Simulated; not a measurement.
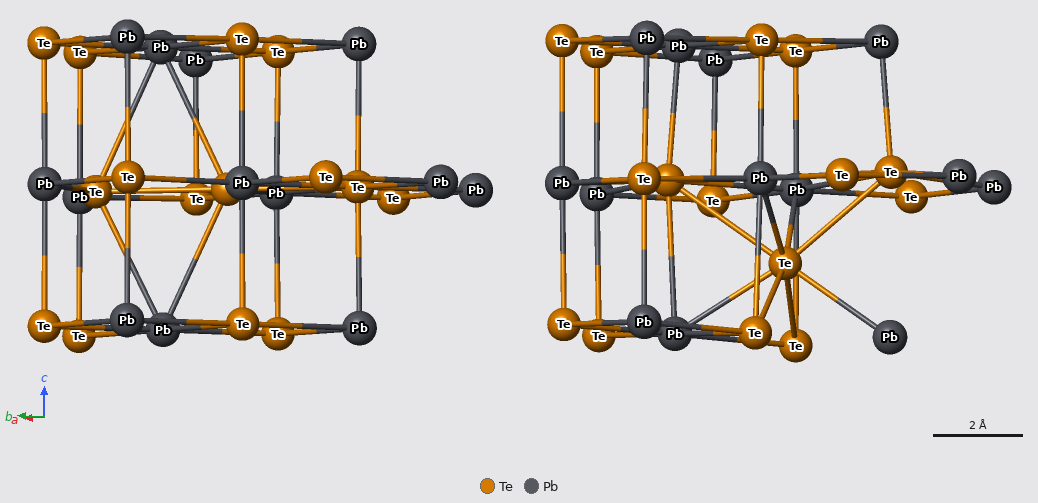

Two geometries of a defect cell of composition Te₃₃Pb₃₂ (cell charge −2), drawn at one scale. One is the start of a relaxation, the other its converged end. A ball-and-stick model of the atoms within 5.8 Å of the atom that moves most (axes of the cell of the calculation (origin shifted)), seen from a free direction.

All numbers below come from DFT, PBEsol, PAW, plane waves. (plane-wave cutoff 420 eV; k-point mesh 1 × 1 × 1; mesh shifted by (0.25, 0.25, 0.25); no spin polarisation; atoms relaxed in a fixed cell; force threshold 0.03 eV/Å; at most 80 steps)

Which one is relaxed?

The right one is the relaxed one. After 17 geometry steps the energy has fallen by 7.196 eV per cell of the calculation. The largest force component goes from 6.8 to 0.019 eV/Å. A Te atom moves most: 1.91 Å along [−1 −1 −3]. By element the largest moves are Te 1.91 Å, Pb 0.34 Å. The lattice vectors keep their values. Some distances before and after: Pb–Te 3.591 → 5.547 Å, Pb–Te 4.400 → 2.954 Å, Pb–Te 4.400 → 3.489 Å, Te–Te 3.992 → 3.185 Å. New near contacts form, among them: Pb–Te (4.40 → 2.95 Å). Bond angles that change, for instance: Te–Te–Te 179.9° → 104.6°, Te–Te–Pb 115.6° → 171.7°, Pb–Te–Pb 142.5° → 96.2°.

Limits of the set-up: the cell is charged, on a uniform background, and energies carry no finite-size correction.

Cost: the PBEsol relaxation behind this (65 atoms in its input) took 18 s of wall time on one NVIDIA GB200 GPU, with 8 threads of Arm Neoverse V2. Command: `dft run in.yaml --threads 8 --pin off --max-ram 118750MiB --runs-dir r --events-out ev --progress --plain --backend cuda --devices 0, --max-vram 170GiB`. The host was shared, and the program was a development build.
